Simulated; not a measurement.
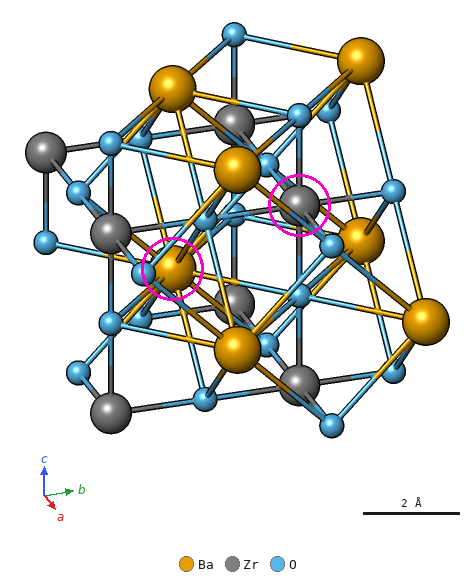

Perfect BaZrO$_{3}$. Style: ball-and-stick. Shown: the atoms within 5.1 Å of one point, from a free direction.

The calculation used an electronic-structure code, DFT, PBEsol, PAW, plane waves. Set-up: plane-wave cutoff 420 eV; k-point mesh 1 × 1 × 1; mesh shifted by (0.25, 0.25, 0.25); no spin polarisation. Fermi-Dirac smearing of 0.01 eV. The axes drawn are those of the host's conventional cell.

A zirconium atom is replaced by barium and a barium atom is replaced by zirconium, the two sites 3.6 Å apart at the ringed places, in charge state 0. The supercell has 40 sites, and the atoms are relaxed at the host's cell.

Question: Predict the relaxed surroundings of the defect.

Answer: In the host the Zr atom has 6 O at 2.09 Å; the Ba atom ends with 6 O at 2.42 to 2.55 Å. In the host the Ba atom has 12 O at 2.96 Å; the Zr atom ends with 6 O at 2.08 to 2.23 Å. Of the host's atoms, an oxygen atom moves furthest from its site, by 0.86 Å. The Ba atom itself moves 0.47 Å from where it was put. The Zr atom itself moves 0.76 Å from where it was put.

The relaxed defect, seen from the same direction:

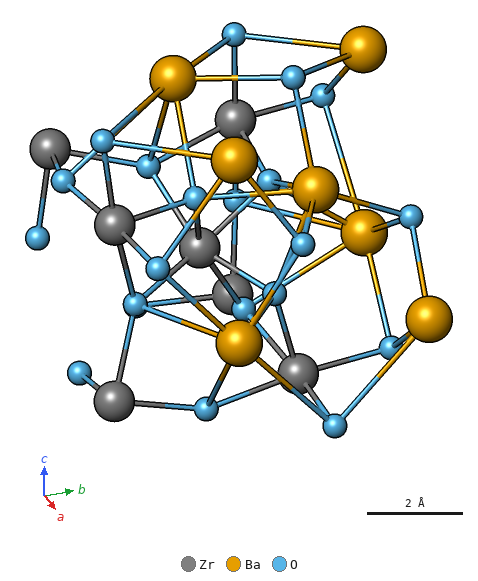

Limits of the set-up: the periodic images lie only 8.4 Å apart, so the values are limited by the cell's size.

Timing: the PBEsol relaxation behind this (40 atoms in its input) took 52 s on 8 threads of Intel Xeon 6975P-C. Command: `dft run in.yaml --threads 8 --pin off --max-ram 13300MiB --runs-dir r --events-out ev --progress --plain`. The machine was shared, and the program was a development build.
